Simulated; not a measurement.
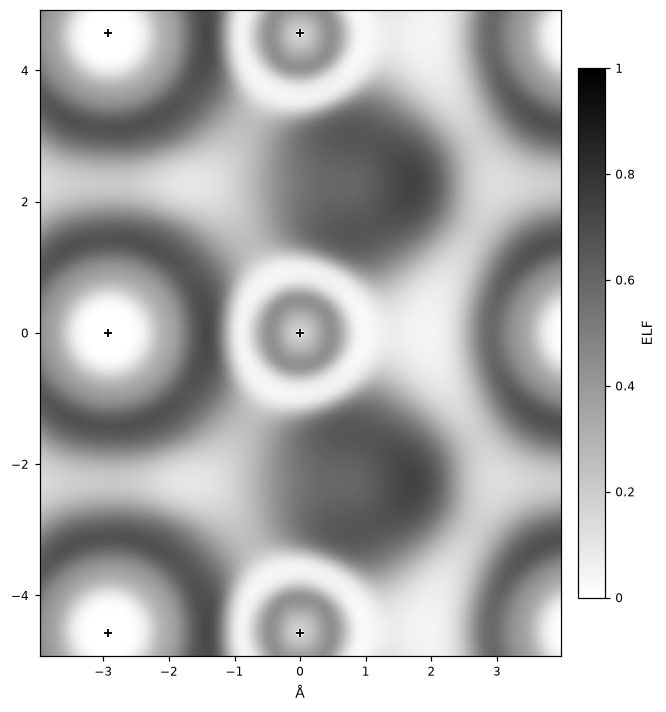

The electron localisation function on a plane through atoms (crosses mark nuclei in the plane).

The calculation used an electronic-structure code, DFT, PBE, plane waves, PAW.

Candidates:
A. SiC, a = 4.36 Å, b = 4.36 Å, c = 4.36 Å, α = 90.00°, β = 90.00°, γ = 90.00°. Space group F-43m; started from the zincblende prototype, which need not be the ambient phase; computed pressure about 4 GPa in this cell.
B. AlAs, a = 5.73 Å, b = 5.73 Å, c = 5.73 Å, α = 90.00°, β = 90.00°, γ = 90.00°. Space group F-43m; started from the zincblende prototype, which need not be the ambient phase.
C. Mg3Sb2, a = 4.57 Å, b = 4.57 Å, c = 7.24 Å, α = 90.00°, β = 90.00°, γ = 120.00°. Space group P-3m1; started from the CaAl2Si2 prototype, which need not be the ambient phase.

**Which candidate gave the map?**

Candidate C: Mg3Sb2 on the (11̄0) plane of the conventional cell, which holds Mg and Sb. Mg–Sb (2.93 Å): the ELF peaks at about 0.70 in the valence shell of Sb, 1.5 Å from its nucleus, and is about 0.70 at the midpoint.

Wall-clock times: PBE band structure (2 runs, 2 to 5 atoms), 1.1 to 5 s each; PBE relaxation (2 atoms), 3.3 s. They ran on 4 threads of various Arm Neoverse processors. Each time covers all that its run computed. The hosts were shared with other jobs. The program was a development build.
